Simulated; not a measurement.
## Run report: Sr2Cl, geometry relaxation (part 2 of 2)

The same run, continued: Sr2Cl (3 atoms in the cell); DFT PBE, scalar-relativistic, plane waves, PAW, no spin polarisation; cutoff 420 eV, 16×16×16 k-mesh, Gaussian smearing of 0.1 eV. The structure was built on a prototype by a generator; it need not be a known phase. It belongs to a series of runs on one base structure; here: anti-CaC2 type (I4/mmm, No. 139).

Geometry of the input (Å; fractional positions):
```
-1.9466  1.9466  7.4780
1.9466  -1.9466  7.4780
1.9466  1.9466  -7.4780
Sr 0.6464  0.6464  0.0000
Sr 0.3536  0.3536  0.0000
Cl 0.0000  0.0000  0.0000
```

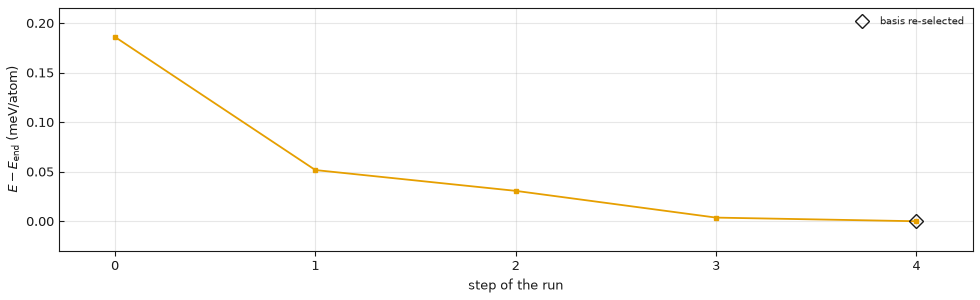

Fig. 1: Progress of the relaxation, step by step (the first geometry is step 0 here and step 1 in the log).

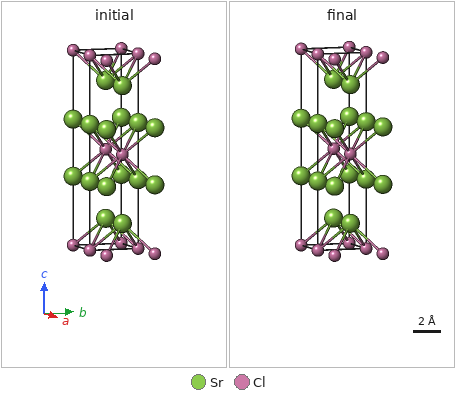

Fig. 2: Before (left) and after (right) the relaxation, at one scale (ball-and-stick view of the cell 2 times as large as that of the calculation, set on its symmetry axes, repeated 2 × 1 × 1, seen slightly off an axis). No atom moves by more than 0.005 Å relative to the cell. The volume changes by +0.7 %, with a = b stay at 3.893 Å, c 14.956 → 15.055 Å (+0.7 %). Distances before and after: Sr1–Cl3 3.517 → 3.528 Å. The space group stays I4/mmm (No. 139). After 3 geometry steps the energy has fallen by 0.2 meV per atom. The largest force component goes from 0.0046 to 0.00069 eV/Å. The pressure goes from 0.11 to 0.00 GPa. A last SCF at the same geometry on a re-selected plane-wave basis shifts the energy by next to nothing (0.0 meV per atom). (Atoms are counted from 1 in the order of the input.)

```
basis re-selected at this cell: Δ(F+E_penalty+E_count) = -1.042e-5 eV, ΔP = +0.000 GPa vs the last step (what re-selecting the basis moved, of the pressure what is left beyond the Pulay correction that the steps carried, after the strain that the cell walked since its last selection, with what the two solves' SCF thresholds leave and, on support functions, any second-order correction that the steps lacked; it is no measure of the basis error at this ecutwfc). This SCF's stress stands 6.74e-3 GPa from its target on what of the cell is left free (relax.cell.stress_tol is 5.00e-2 GPa) and its largest allowed force component is 6.91e-4 eV/Å (relax.f_tol is 1.00e-2 eV/Å): within both
SCF converged after 6 iterations
Free energy (F): -8170.811403 eV
Harris-Foulkes:  -8170.811403 eV  (|F-HF|=7.28e-12)
Internal energy: -8170.798582 eV  (E = F + TS)
E sigma→0 (E₀):  -8170.804992 eV
Entropy (-TS):   -0.012821 eV (-4.274 meV/atom)
Fermi energy:    6.841374 eV
--- Per-component energies (eV) ---
  E_band       = -259.655772
  E_kinetic    = 645.662665
  E_local      = -1650.372602  (includes V_loc(G=0)·N_el)
  E_nonlocal   = 433.693095
  E_hartree    = 416.076942
  E_xc         = -451.286609
  E_vxc        = -442.784352  (∫ρ·V_xc dr)
  E_paw        = -6048.555609  (= ΣΔE_a)
  E_vpaw       = -78.008567  (= ΣTr[D̂ρ^β])
  E_aug_tail   = 0.000089  (compensation charges beyond the density's cutoff)
  E_ewald      = -1516.016552
  E_smearing   = -0.012821  (= −TS)
  E_closure    = 0.000000  (closes the sum)
  Σ components = -8170.811403   (vs F -8170.811403, Δ=0.00e0)
--- Forces (eV/Å), atoms counted from 1 ---
  atom   1  Sr     0.00000000    -0.00000000    -0.00069060
  atom   2  Sr    -0.00000000    -0.00000000     0.00069060
  atom   3  Cl     0.00000000     0.00000000     0.00000000
  max |Σ_I F_I| component: 3.47e-18 eV/Å
--- Stress (GPa, compression-positive) ---
        0.006737       0.000000      -0.000000
        0.000000       0.006737      -0.000000
       -0.000000      -0.000000       0.000173
  P = ⅓ Tr σ = 0.0045 GPa (0.045 kbar)
--- Band table (eV; the first three rows and the last of 349) ---
  k-point 0: bands = ["-30.0168", "-30.0026", "-12.1439", "-11.9215", "-11.9019", "-11.9019", "-11.8704", "-11.8704", "-10.3313", "0.8776", "1.8168", "1.8168", "3.7759", "6.6783", "7.3213", "7.6294", "7.6896", "8.9420"]
  k-point 1: bands = ["-30.0154", "-30.0016", "-12.1358", "-11.9311", "-11.9110", "-11.9004", "-11.8856", "-11.8786", "-10.3217", "0.9054", "1.7330", "1.7668", "3.9134", "6.7475", "7.3620", "7.7363", "7.7871", "8.8872"]
  k-point 2: bands = ["-30.0112", "-29.9988", "-12.1134", "-11.9534", "-11.9369", "-11.9262", "-11.9019", "-11.9008", "-10.2965", "0.9803", "1.5390", "1.6308", "4.2656", "6.9597", "7.4772", "8.0243", "8.0668", "8.7692"]
  k-point 348: bands = ["-30.0151", "-30.0043", "-12.0546", "-12.0201", "-11.9058", "-11.9058", "-11.8664", "-11.8664", "-10.3208", "0.7738", "1.8161", "1.8161", "4.6359", "5.5127", "7.0796", "7.2585", "8.0740", "9.5154"]
--- Relaxed structure (4 steps of the walk, 4 accepted, 1 SCFs on fresh bases) ---
  F+E_penalty+E_count = -8170.81140270 eV   max|allowed force component| = 6.906e-4 eV/Å   (the final SCF, on the basis selected at the relaxed cell)
  cell:  # Å, volume = 114.0809 Å³
    - [-1.9464583979585606, 1.9464583979585606, 7.527705220728687]
    - [1.9464583979585606, -1.9464583979585606, 7.527705220728687]
    - [1.9464583979585606, 1.9464583979585606, -7.527705220728687]
  atoms:
    - { symbol: Sr, position: [0.6465432457678498, 0.6465432457678498, -2.501985214123192e-34] }
    - { symbol: Sr, position: [0.3534567542321503, 0.3534567542321503, -1.789235415508361e-34] }
    - { symbol: Cl, position: [1.9331434432024654e-20, 1.9331434432024422e-20, 1.173632231369642e-34] }
```

### Trajectory as extended XYZ (Å, eV, eV/Å), 5 frames, from step=1 to step=5
```
3
Lattice="-1.9466 1.9466 7.4780 1.9466 -1.9466 7.4780 1.9466 1.9466 -7.4780" Properties=species:S:1:pos:R:3:forces:R:3 step=1 energy=-8170.81084 pressure_GPa=0.11
Sr    0.0000    0.0000    9.6675    0.0000   0.0000   0.0046
Sr    0.0000    0.0000    5.2884    0.0000   0.0000  -0.0046
Cl    0.0000    0.0000    0.0000    0.0000   0.0000   0.0000
3
Lattice="-1.9464 1.9464 7.5030 1.9464 -1.9464 7.5030 1.9464 1.9464 -7.5030" Properties=species:S:1:pos:R:3:forces:R:3 step=2 energy=-8170.81125 pressure_GPa=0.06
Sr    0.0000    0.0000    9.6998    0.0000   0.0000   0.0077
Sr    0.0000    0.0000    5.3062    0.0000   0.0000  -0.0077
Cl    0.0000    0.0000    0.0000    0.0000   0.0000   0.0000
3
Lattice="-1.9465 1.9465 7.5297 1.9465 -1.9465 7.5297 1.9465 1.9465 -7.5297" Properties=species:S:1:pos:R:3:forces:R:3 step=3 energy=-8170.81131 pressure_GPa=0.01
Sr    0.0000    0.0000    9.7405    0.0000   0.0000  -0.0200
Sr    0.0000    0.0000    5.3189    0.0000   0.0000   0.0200
Cl    0.0000    0.0000    0.0000    0.0000   0.0000   0.0000
3
Lattice="-1.9465 1.9465 7.5277 1.9465 -1.9465 7.5277 1.9465 1.9465 -7.5277" Properties=species:S:1:pos:R:3:forces:R:3 step=4 energy=-8170.81139 pressure_GPa=0.00
Sr    0.0000    0.0000    9.7340    0.0000   0.0000  -0.0007
Sr    0.0000    0.0000    5.3214    0.0000   0.0000   0.0007
Cl    0.0000    0.0000    0.0000    0.0000   0.0000   0.0000
3
Lattice="-1.9465 1.9465 7.5277 1.9465 -1.9465 7.5277 1.9465 1.9465 -7.5277" Properties=species:S:1:pos:R:3:forces:R:3 step=5 energy=-8170.81140 pressure_GPa=0.00
Sr    0.0000    0.0000    9.7340    0.0000   0.0000  -0.0007
Sr    0.0000    0.0000    5.3214    0.0000   0.0000   0.0007
Cl    0.0000    0.0000    0.0000    0.0000   0.0000   0.0000
```

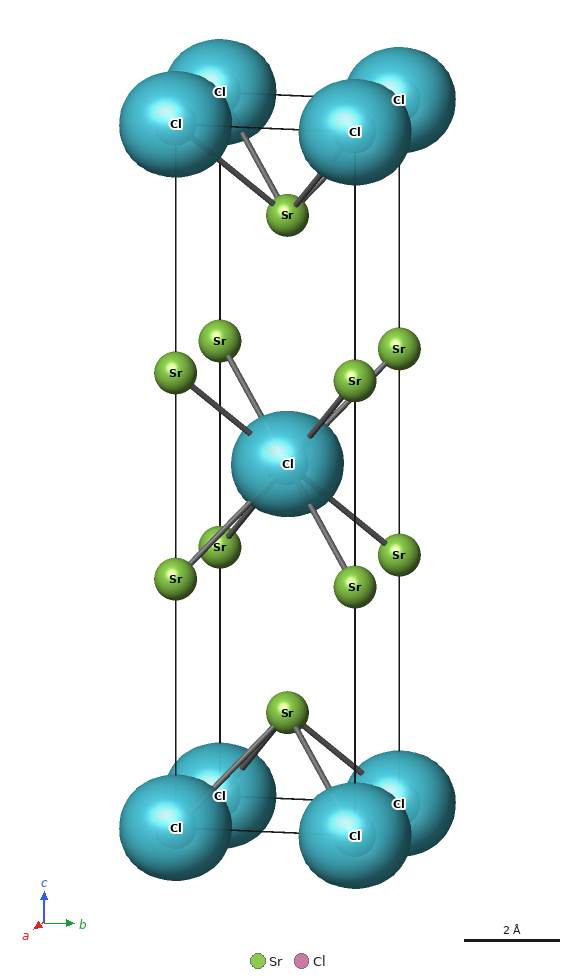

Fig. 3: Isosurface of the electron localisation function at 0.75 (cyan), seen slightly off an axis. Only the valence region is drawn (cores and ρ < 0.01 e/Å³ removed). Sticks mark near contacts. The outline is the cell set on symmetry axes. Values along some short contacts: Sr–Cl (3.53 Å): the ELF is about 0.05 at the midpoint; no shared pair; the contact is polar. The plotted fields are those of the smooth pseudo-waves, so they aren't physical inside the PAW spheres.

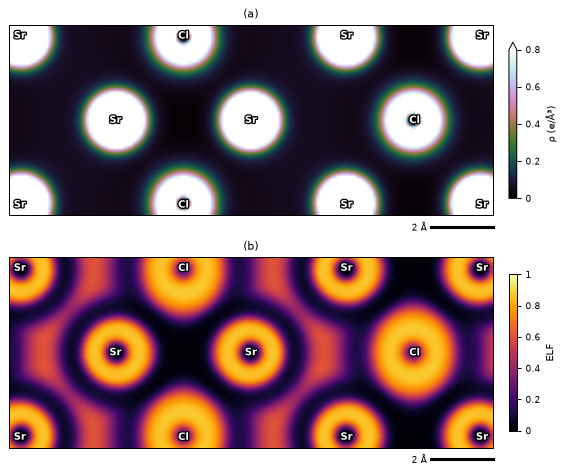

Fig. 4: (a) valence electron density; (b) ELF on the (110) plane of the conventional cell. The section cuts through Sr and Cl sites. Sr–Cl (3.53 Å): ρ at the midpoint is about 0.06 e/Å³; the ELF is about 0.05 at the midpoint (a polar contact without a shared pair, in a metal). Away from the nuclei the density in this plane falls to 0.01 e/Å³ at its lowest. The strong features right at Sr lie inside the PAW spheres (semicore, d or f shells) and say nothing about bonding.

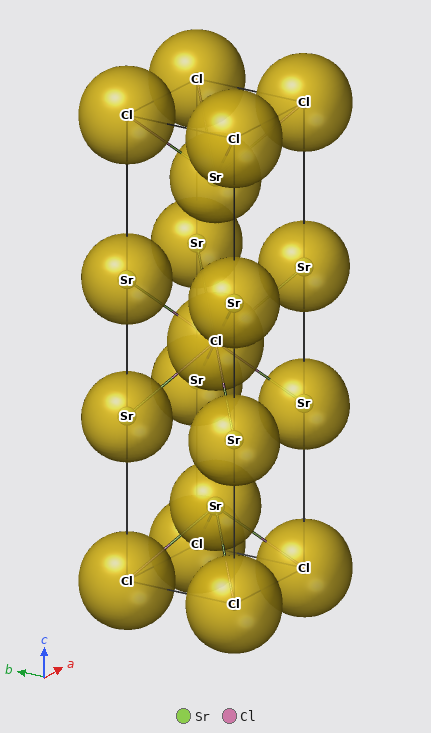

Fig. 5: Isosurface of the valence pseudo-density at 0.1 e/Å³ (yellow), seen at an oblique angle. Sticks mark near contacts. The outline is the cell set on symmetry axes. At this value the density breaks into separate islands; it holds about 85 % of the electrons treated as valence (semicore included). It is pinched off along the Sr–Cl (3.53 Å) contacts. On the grid the lowest density along these lines, outside the cores, is 0.05 e/Å³ (Sr–Cl, 3.53 Å).

Run time: the PBE cell relaxation behind this (3 atoms in its input) took 5.5 min (wall time) on one thread of Arm Neoverse V1, with a peak memory of 0.83 GiB. Command: `dft run input.yaml --threads 1 --pin off --max-ram 2560MiB --backend cpu --events-out ev --progress --plain --runs-dir out`. The host was shared, so the time is rough. The program was a development build.
